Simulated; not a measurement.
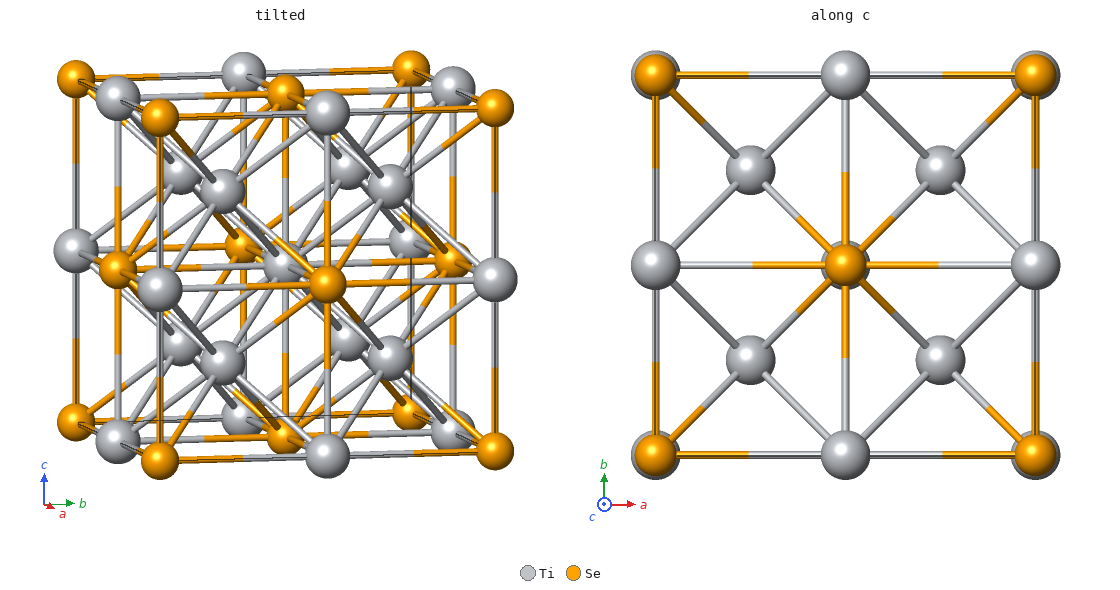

The crystal in a ball-and-stick representation, seen slightly off an axis and along the c axis. The wireframe shows the conventional unit cell. Cell: a = 6.35 Å, b = 6.35 Å, c = 6.35 Å, α = 90.00°, β = 90.00°, γ = 90.00°.

Origin of the cell: a structure type filled with these elements by a generator (whether the compound takes this form wasn't checked). Earlier steps of the study may have refined or changed the cell and positions. The program was used for an electronic-structure calculation on it.

### What structure is drawn here?

The formula is Ti₃Se. The atoms follow space group Fm-3m (No. 225); the Bravais lattice is face-centred cubic. Type of structure: D0₃ (BiF₃ or Fe₃Al type). Atoms per cell: 16 (12 Ti, 4 Se). Around each Se lie 14 Ti at about 2.7 to 3.2 Å. Ti takes two kinds of site: 8c with four Ti and four Se in a cubic arrangement (about 2.7 Å to Ti, 2.7 Å to Se); 4b with eight Ti and six Se (about 2.7 Å to Ti, 3.2 Å to Se). Some metal-metal contacts may not be counted. The bonds build a three-dimensional framework.

The numbers come from an electronic-structure code, DFT PBE, scalar-relativistic, plane waves, PAW, using a kinetic-energy cutoff of 420 eV, k-points about 0.14 Å⁻¹ apart, Gaussian smearing of 0.1 eV, no spin polarisation.

### What is the band gap, if any?

No gap: in this calculation bands cross the Fermi level.

### State the Bader charges by element.

Ti +0.12 to +0.64 e; Se -1.39 e.

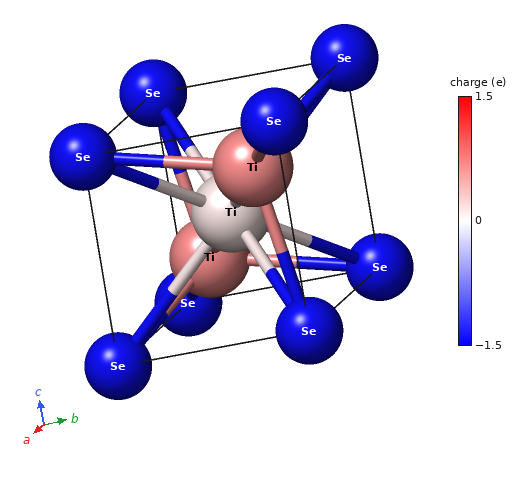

The atoms coloured by those charges. The run's cell of 4 atoms is drawn, so axes and origin can differ from the first picture.

### Is the structure relaxed at this level of theory?

Yes. All forces vanish to within 0.01 eV/Å. The pressure is 0.0 GPa, close to zero.

Timing: the PBE single point behind this (4 atoms in its input) took 54 s of wall time on one thread of Intel Xeon Platinum 8375C (Ice Lake), with a peak memory of 0.52 GiB. The command was `dft run input.yaml --threads 1 --pin off --max-ram 2048MiB --backend cpu --events-out ev --progress --plain --runs-dir out`. The host was shared, and the program was a development build.
